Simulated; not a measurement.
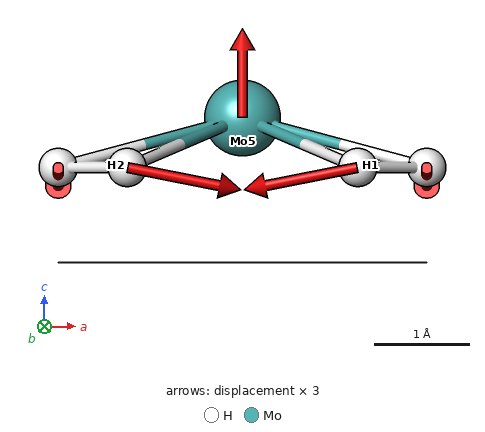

A relaxation of a free-standing layer of MoH4 (a generated structure, set up in P4mm) (coarse preliminary run). The starting structure is drawn; red arrows show the displacements (the part carried along by the change of the cell is left out), magnified 3 times.

The picture is a ball-and-stick view of the 1 × 2 repeat of the cell, outlined in the plane, without the vacuum, seen along the b axis.

Theory: DFT PBE, scalar-relativistic, plane waves, PAW.

The input:
```yaml
crystal:
  lattice:
    - [3.878589, 0.0, 0.0]
    - [0.0, 3.878589, 0.0]
    - [0.0, 0.0, 15.0]
  atoms:
    - { symbol: H, position: [0.8130527, 0.0, 0.48264179] }
    - { symbol: H, position: [0.1869473, 0.0, 0.48264179] }
    - { symbol: H, position: [0.0, 0.8130527, 0.48264179] }
    - { symbol: H, position: [0.0, 0.1869473, 0.48264179] }
    - { symbol: Mo, position: [0.5, 0.5, 0.51735821] }
  periodic: [true, true, false]
basis:
  ecutwfc: 420
kpoints:
  mp_grid: { grid: [4, 4, 1] }
hamiltonian:
  xc: pbe
scf:
  occupations: { method: gaussian, width: 0.1 }
  lower_state_search: "off"
output:
  forces: true
  stress: true
  eigenvalues: true
relax:
  adjacent_minimum: "off"
  f_tol: 0.04
  max_steps: 70
  cell: { stress_2d_tol: 0.16 }
```

Run as
```bash
dft run input.yaml --threads 1 --pin off --max-ram 2048MiB --backend cpu --events-out ev --progress --plain --runs-dir out
```

> What did the optimiser do to the structure, and how much energy did it gain?

Over 10 accepted moves (12 points after the start) the energy falls by 3.922 eV per cell of the calculation. Largest force component: 3.3 eV/Å at the start, 0.024 eV/Å at the end. The line search rejected the trial step at point 7 of the run, counted from 0. The SCF was repeated once at an unchanged geometry on a basis and grid sized afresh for the cell, which shifted the energy by 9.4 meV per cell of the calculation at most. The largest moves relative to the cell and the layer's centre, 0.41 Å, are those of H1, H2, H3 and H4. H3 goes at 79° to the normal (−c side). Largest moves by element: H 0.41 Å, Mo 0.32 Å. In the plane the drawn cell goes a 3.879 → 3.105 Å (−19.9 %), b 7.757 → 6.211 Å (−19.9 %). Some distances before and after: H1–Mo5 2.347 → 1.892 Å, H1–H3 1.025 → 1.391 Å. The program noted that it reset the height of the cell.

Limits of the set-up: the k-point mesh may be coarse for a cell with partly filled bands.

Time and hardware: the PBE cell relaxation behind this (5 atoms in its input) needed 30 s of wall time on one thread of Intel Xeon 6975P-C (Granite Rapids), with a peak memory of 0.5 GiB. The host was shared, so the time is rough. The program was a development build.
